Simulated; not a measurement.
System: Sb (space group Im-3m).

How it was computed, with an electronic-structure code: plane-wave DFT, scalar-relativistic PAW made under PBE with cores redone for the functional, no dispersion; the given relaxed cell is scaled uniformly, energy at zero smearing counts from the unscaled cell, pressure at the given Fermi-Dirac smearing is positive in compression. All runs: no spin polarisation.

- wave cutoff: 420 eV
- smearing width: 0.1 eV
- k mesh: 13×13×13

V(given) differs: revPBE 27.69 Å³/atom, BLYP 29.94 Å³/atom, RPBE 27.87 Å³/atom, LDA 25.52 Å³/atom.

What does the calculation give for the pressure against V/V(given), with one curve for each functional? The cases: revPBE; BLYP; RPBE; LDA.

The fitted equilibrium volumes, smallest first, are LDA 25.39, revPBE 27.62, RPBE 27.81, BLYP 30.06 Å³/atom. The fitted bulk moduli, smallest first, are BLYP 44.4, RPBE 54.0, revPBE 55.1, LDA 69.7 GPa. For revPBE, the pressure falls from 9.37 GPa at V/V(given) 0.88 to −4.91 GPa at 1.12, and changes sign near 1.00. For BLYP, the pressure falls from 7.94 GPa at V/V(given) 0.88 to −3.78 GPa at 1.12, and changes sign near 1.00.

revPBE:
| V/V(given) | pressure (GPa) |
| --- | --- |
| 0.88 | 9.37 |
| 0.92 | 5.49 |
| 0.96 | 2.41 |
| 1.00 | −0.06 |
| 1.04 | −2.05 |
| 1.08 | −3.64 |
| 1.12 | −4.91 |

BLYP:
| V/V(given) | pressure (GPa) |
| --- | --- |
| 0.88 | 7.94 |
| 0.92 | 4.77 |
| 0.96 | 2.23 |
| 1.00 | 0.20 |
| 1.04 | −1.43 |
| 1.08 | −2.73 |
| 1.12 | −3.78 |

RPBE:
| V/V(given) | pressure (GPa) |
| --- | --- |
| 0.88 | 9.18 |
| 0.92 | 5.38 |
| 0.96 | 2.36 |
| 1.00 | −0.06 |
| 1.04 | −2.00 |
| 1.08 | −3.56 |
| 1.12 | −4.80 |

LDA:
| V/V(given) | pressure (GPa) |
| --- | --- |
| 0.88 | 11.67 |
| 0.92 | 6.75 |
| 0.96 | 2.87 |
| 1.00 | −0.22 |
| 1.04 | −2.70 |
| 1.08 | −4.70 |
| 1.12 | −6.31 |

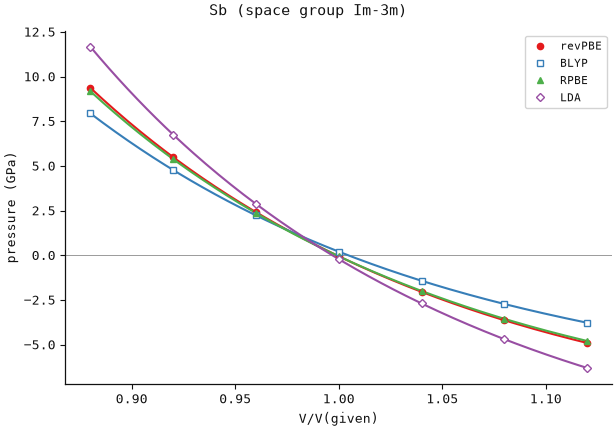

Cost: 28 timed runs behind this needed 0.54 to 1.3 s of wall time each (median 0.93 s), on 2 threads of Arm Neoverse V1 (where recorded). Among them: revPBE equation of state (7 runs), 0.54 to 0.57 s each; BLYP equation of state (7 runs), 0.82 to 1.2 s each; RPBE equation of state (7 runs), 0.92 to 1.2 s each. Launch command of the longest: `dft run input.yaml --threads 2 --pin off --max-ram 5120MiB --backend cpu --events-out ev --progress --plain --runs-dir out`. This isn't a like-for-like benchmark. Some hosts were shared, so the times are rough. The program was a development build.
